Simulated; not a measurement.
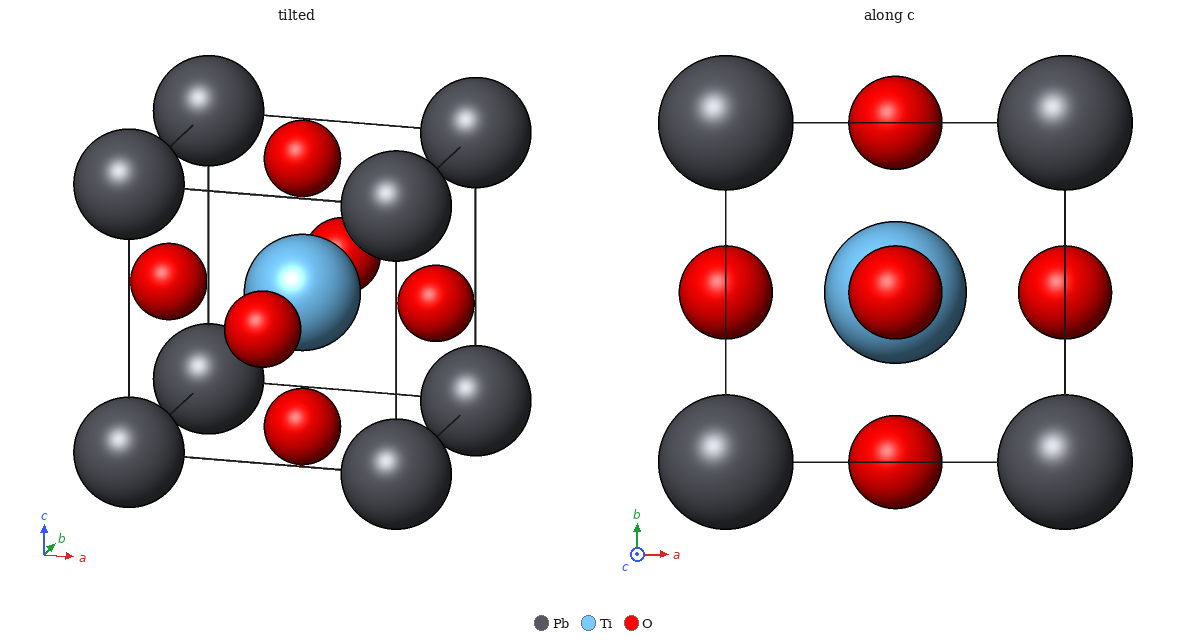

View slightly off an axis and along the c axis, drawn as a spheres-only model. The frame is the conventional unit cell; atoms at its boundary are shown with their periodic copies.

TiPbO3, cubic perovskite, space group Pm-3m (No. 221), a = 3.935 Å, b = 3.935 Å, c = 3.935 Å, α = 90.00°, β = 90.00°, γ = 90.00°. The structure was taken from a structure type filled with these elements by a generator (whether the compound takes this form wasn't checked). Earlier steps of the study may have refined or changed the cell and positions. It was run through an electronic-structure code as a DFT input.

This one geometry was computed with an electronic-structure code (DFT, plane waves, PAW) at five levels of theory: HSE06, r2SCAN, PBE0, PBE with spin-orbit coupling and PBE. It was relaxed beforehand with r2SCAN.

**Which level gives the highest pressure at this volume, and what does that say about its equilibrium volume?**

Highest: PBE with spin-orbit coupling (4.3 GPa) and PBE (4.4 GPa), which points to the largest equilibrium volume. Lowest, with the smallest volume: HSE06 (-1.8 GPa) and PBE0 (-1.9 GPa). Levels within 0.5 GPa of each other can't be told apart.

**How does the band gap change with the level of theory?**

PBE with spin-orbit coupling: a gap of 1.59 eV, indirect; PBE: a gap of 1.63 eV, indirect, though the smallest direct gap is only 5 meV larger; r2SCAN: a gap of 1.92 eV, indirect, though the smallest direct gap is only 5 meV larger; HSE06: a gap of 2.72 eV, indirect; PBE0: a gap of 3.43 eV, indirect.

**Collect the results in a table.**

| level | cutoff (eV) | k-mesh of the run's cell | gap (eV) | pressure (GPa) |
| --- | --- | --- | --- | --- |
| HSE06 | 420 | 4×4×4 | 2.72 | -1.8 |
| r2SCAN | 500 | 6×6×6 | 1.92 | 0.0 |
| PBE0 | 420 | 4×4×4 | 3.43 | -1.9 |
| PBE with spin-orbit coupling | 420 | 6×6×6 | 1.59 | 4.3 |
| PBE | 420 | 6×6×6 | 1.63 | 4.4 |

Gaps are taken on the k-mesh, the band path or extra points of each run.

Time and hardware: 5 timed runs behind this (inputs of 5 atoms) took 1.9 to 19 s of wall time each (median 3.5 s), on 2 threads of AMD EPYC 7R13 (Zen 3), plus one NVIDIA H100 GPU for 3 of the runs. Among them: PBE band structure, 1.9 s on 2 threads; r2SCAN single point, 2.8 s on 2 threads; PBE0 single point, 15 s on one NVIDIA H100 GPU, with 2 threads; HSE06 single point, 19 s on one NVIDIA H100 GPU, with 2 threads. Each time covers all that its run computed. The hosts were shared, and the program was a development build.
